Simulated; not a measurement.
# LaOF: band-structure calculation (part 2 of 2)

The same run, continued: LaOF (P4/nmm, 6 atoms in the cell); DFT HSE06, scalar-relativistic, plane waves, PAW, no spin polarisation; cutoff 420 eV, 4×4×4 k-mesh, Gaussian smearing of 0.05 eV.

### Output, continued
```
--- Per-component energies (eV) ---
  E_band       = -177.955795
  E_kinetic    = 1157.654577
  E_local      = -2461.013516  (includes V_loc(G=0)·N_el)
  E_nonlocal   = 426.292479
  E_hartree    = 907.386357
  E_xc         = -474.939148
  E_vxc        = -553.340791  (∫ρ·V_xc dr)
  E_exx        = -136.751686  (= α·E_x^exact, valence–valence)
  E_paw        = -11537.218935  (= ΣΔE_a)
  E_vpaw       = -288.826960  (= ΣTr[D̂ρ^β])
  E_aug_tail   = 0.008914  (compensation charges beyond the density's cutoff)
  E_ewald      = -3153.337463
  E_core_change = -0.453840  (= ΣΔE_core)
  E_smearing   = -0.000000  (= −TS)
  E_closure    = -0.000000  (closes the sum)
  Σ components = -15272.372261   (vs F -15272.372261, Δ=1.82e-12)
--- Forces (eV/Å), atoms counted from 1 ---
  atom   1  La     0.00000000     0.00000000     0.00712998
  atom   2  La     0.00000000     0.00000000    -0.00712998
  atom   3  O      0.00000000     0.00000000     0.00000000
  atom   4  O      0.00000000     0.00000000    -0.00000000
  atom   5  F      0.00000000     0.00000000     0.00651793
  atom   6  F      0.00000000     0.00000000    -0.00651793
  max |Σ_I F_I| component: 0.00e0 eV/Å
--- Stress (GPa, compression-positive) ---
       -0.272837       0.000000       0.000000
        0.000000      -0.272837       0.000000
        0.000000       0.000000      -0.319110
  P = ⅓ Tr σ = -0.2883 GPa (-2.883 kbar)
--- Band table (eV; the first three rows and the last of 18) ---
  k-point 0: bands = ["-24.6661", "-24.3680", "-16.5517", "-16.3471", "-11.4082", "-10.1179", "-7.4330", "-7.4330", "-6.8335", "-6.8060", "-6.8060", "-5.3349", "3.2234", "3.2234", "3.3858", "3.4946", "4.0009", "4.0009", "4.6460", "5.0676", "5.0990", "5.0990", "6.5286", "6.5286", "13.1873", "13.2045", "14.4422", "14.9624", "15.1823", "15.3040", "15.3623", "15.3623", "15.4649", "15.4649", "15.4959", "15.4959", "15.5267", "15.7429"]
  k-point 1: bands = ["-24.6497", "-24.3852", "-16.5519", "-16.3563", "-11.3899", "-10.1178", "-7.4088", "-7.4088", "-6.8347", "-6.8347", "-6.7688", "-5.3838", "2.9935", "3.2285", "3.2285", "3.6836", "4.0163", "4.0163", "4.6296", "5.0495", "5.0495", "5.1599", "6.5896", "6.5896", "13.4523", "13.5058", "14.4651", "14.7760", "14.9830", "15.2923", "15.3080", "15.3080", "15.4058", "15.4058", "15.5570", "15.5594", "15.5594", "15.7480"]
  k-point 2: bands = ["-24.6309", "-24.4047", "-16.5512", "-16.3663", "-11.3713", "-10.1176", "-7.3820", "-7.3820", "-6.8659", "-6.8659", "-6.7005", "-5.4362", "2.7712", "3.2374", "3.2374", "3.7078", "4.0219", "4.0219", "4.6140", "5.0125", "5.0125", "5.2479", "6.6447", "6.6447", "13.9931", "14.1730", "14.2237", "14.4726", "14.4887", "15.2618", "15.2618", "15.2815", "15.3714", "15.3714", "15.5902", "15.5916", "15.5916", "15.7512"]
  k-point 17: bands = ["-24.3939", "-24.3939", "-16.4484", "-16.4484", "-11.8604", "-11.8604", "-7.3433", "-7.3433", "-7.1887", "-7.1887", "-5.0244", "-5.0244", "2.8421", "2.8421", "2.9781", "2.9781", "4.0801", "4.0801", "5.8654", "5.8654", "6.2105", "6.2105", "6.5468", "6.5468", "14.3289", "14.3289", "14.6425", "14.6425", "15.0040", "15.0040", "15.3151", "15.3151", "15.4421", "15.4421", "15.5444", "15.5444", "15.7044", "15.7044"]
--- Löwdin populations: 6 sites ---
  site symbol       q [e]
     0     La      9.8290
     1     La      9.8290
     2      O      6.5754
     3      O      6.5754
     4      F      7.5354
     5      F      7.5354
  spilling = 0.002511 (of n_electrons = 48.000000)
--- Occupation matrices: 2 shells (Löwdin-built; ε = 2.00e-2, provisional) ---
  La0 f_4F: site group C4v (4mm)
  La0 f_4F -      Tr n = 0.1118  λ = 0.011 0.012 0.012 0.017 0.017 0.017 0.027  [7× z3 0.14 E(0.57)]
  La1 f_4F: site group C4v (4mm)
  La1 f_4F -      Tr n = 0.1118  λ = 0.011 0.012 0.012 0.017 0.017 0.017 0.027  [7× z3 0.14 E(0.57)]
  Tr n, λ and their labels are of the run-group-symmetrised matrices; stabiliser: 32 of 32 elements of G0×{1,Θ} (closed), max defect 6.0e-17 at τ = 4.2e-3
```

### File populations.tsv
```
# site	symbol	l	j	q
# orbitals = lowdin
# n_electrons = 48.000000
# spilling = 0.002511
# projection_atom_La: [Kr 4d10] 4f0 5s2 5p6 5d1 6s2
0	La	0_5S	-	1.930825
0	La	0_6S	-	0.295205
0	La	1_5P	-	5.933224
0	La	2_5D	-	1.446211
0	La	3_4F	-	0.223532
1	La	0_5S	-	1.930825
1	La	0_6S	-	0.295205
1	La	1_5P	-	5.933224
1	La	2_5D	-	1.446211
1	La	3_4F	-	0.223532
2	O	0_2S	-	1.673380
2	O	1_2P	-	4.901970
3	O	0_2S	-	1.673380
3	O	1_2P	-	4.901970
4	F	0_2S	-	1.887109
4	F	1_2P	-	5.648279
5	F	0_2S	-	1.887109
5	F	1_2P	-	5.648279
```

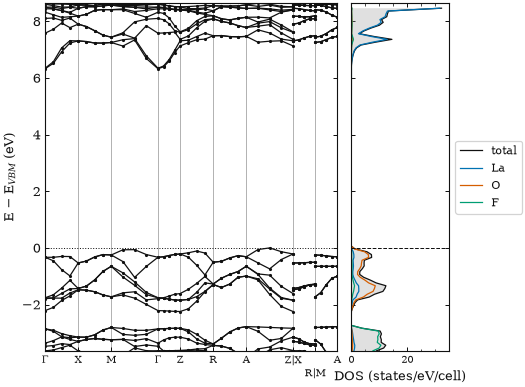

*Band structure along Γ–X–M–Γ–Z–R–A–Z|X–R|M–A and density of states (projected on Löwdin-orthogonalised atomic shells), with energies from the valence-band top.*

There is a gap of 6.33 eV on this path, indirect, from between A and Z to Γ.

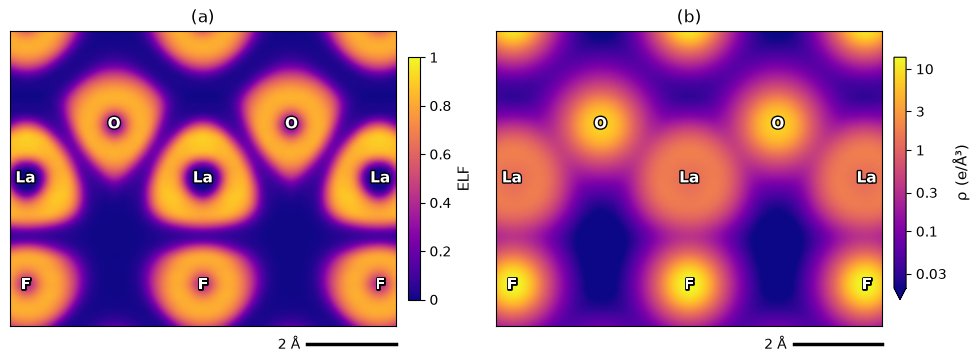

*(a) ELF; (b) valence charge density (pseudo) on the (010) plane of the conventional cell.*

The section cuts through La, O and F sites. La–O (2.35 Å): ρ at the midpoint is about 0.52 e/Å³; the ELF peaks at about 0.85 in the valence shell of O, 0.6 Å from its nucleus, and drops to about 0.20 between the two atoms. La–F (2.42 Å): the density is about 0.41 e/Å³ at the midpoint, with its minimum of 0.35 e/Å³ about 1.3 Å from La; the ELF is about 0.20 at the midpoint, which marks a closed-shell, largely ionic contact. Away from the nuclei the density in this plane falls to 0.01 e/Å³ at its lowest. The strong features right at La lie inside the PAW spheres (semicore, d or f shells) and say nothing about bonding. The fields are those of the smooth PAW valence density.

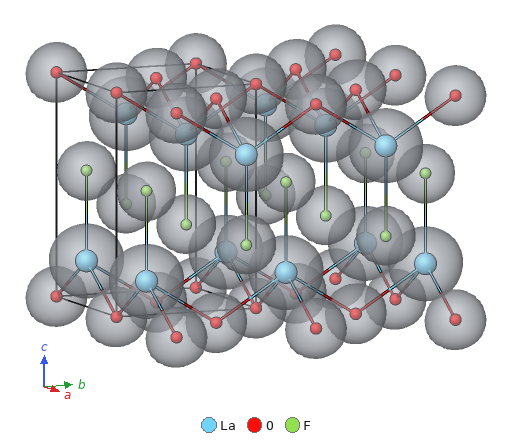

*Isosurface of the valence charge density (pseudo) at 0.8 e/Å³ (grey), seen slightly off an axis. Sticks mark near contacts. The outline is the cell set on symmetry axes.*

At this value the density breaks into separate islands; it holds about 65 % of the electrons treated as valence (semicore included). It is pinched off along the La–O (2.35 Å) and La–F (2.42 Å) contacts. On the grid the lowest density along these lines, outside the cores, is 0.47 e/Å³ (La–O, 2.35 Å) and 0.35 e/Å³ (La–F, 2.42 Å).

This output came from the following input.

### Input
```yaml
crystal:
  lattice:
    - [4.0181947146, 0.0, 0.0]
    - [0.0, 4.0181947146, 0.0]
    - [0.0, 0.0, 5.9942374986]
  atoms:
    - { symbol: La, position: [0.5, 0.0, 0.2044688016] }
    - { symbol: La, position: [0.0, 0.5, 0.7955311984] }
    - { symbol: O, position: [0.0, 0.0, 0.0] }
    - { symbol: O, position: [0.5, 0.5, 0.0] }
    - { symbol: F, position: [0.5, 0.0, 0.607867367] }
    - { symbol: F, position: [0.0, 0.5, 0.392132633] }
basis:
  ecutwfc: 420
  ecutrho_ratio: 4
kpoints:
  mp_grid: { grid: [4, 4, 4] }
  band_path:
    path:
      - [[0.0, 0.0, 0.0], [0.0, 0.5, 0.0], [0.5, 0.5, 0.0], [0.0, 0.0, 0.0], [0.0, 0.0, 0.5], [0.0, 0.5, 0.5], [0.5, 0.5, 0.5], [0.0, 0.0, 0.5]]
      - [[0.0, 0.5, 0.0], [0.0, 0.5, 0.5]]
      - [[0.5, 0.5, 0.0], [0.5, 0.5, 0.5]]
    npoints: 4
hamiltonian:
  xc: hse06
scf:
  occupations: { method: gaussian, width: 0.05 }
  n_extra_bands: 14
output:
  forces: true
  stress: true
  eigenvalues: true
  populations: true
  hubbard: { sites: [{ species: La, l: f }] }
  dos: { projected: true, de: 0.02 }
  bader: false
  write_density: true
  write_potential: true
  elf: true
  volumetric_format: npy
```

Launch command:
```bash
dft run input.yaml --threads 4 --pin off --max-ram 8192MiB --backend cpu --events-out ev --progress --plain --runs-dir out
```

### Summary

| quantity | value |
| --- | --- |
| outcome | converged |
| space group (tolerance 0.01 Å) | P4/nmm (129) |
| electrons treated | 48 |
| free energy | −15272.3723 eV |
| Fermi energy | 10.024 eV |
| gap on the k-point mesh | 6.33 eV |
| gap on the band path | 6.33 eV |
| pressure | −0.29 GPa |
| largest force (length of the vector) | 0.007 eV/Å |
| hardware | 4 threads of AMD EPYC (Zen 3), 64 GiB of memory available, shared host |
| wall time | 4.8 min (CPU time 17 min) |
| peak memory | 2 GiB |

### Notes

Warnings of the run: the exchange loop's threshold is looser than advised for the stress; the SCF threshold is looser than advised for the printed stress.
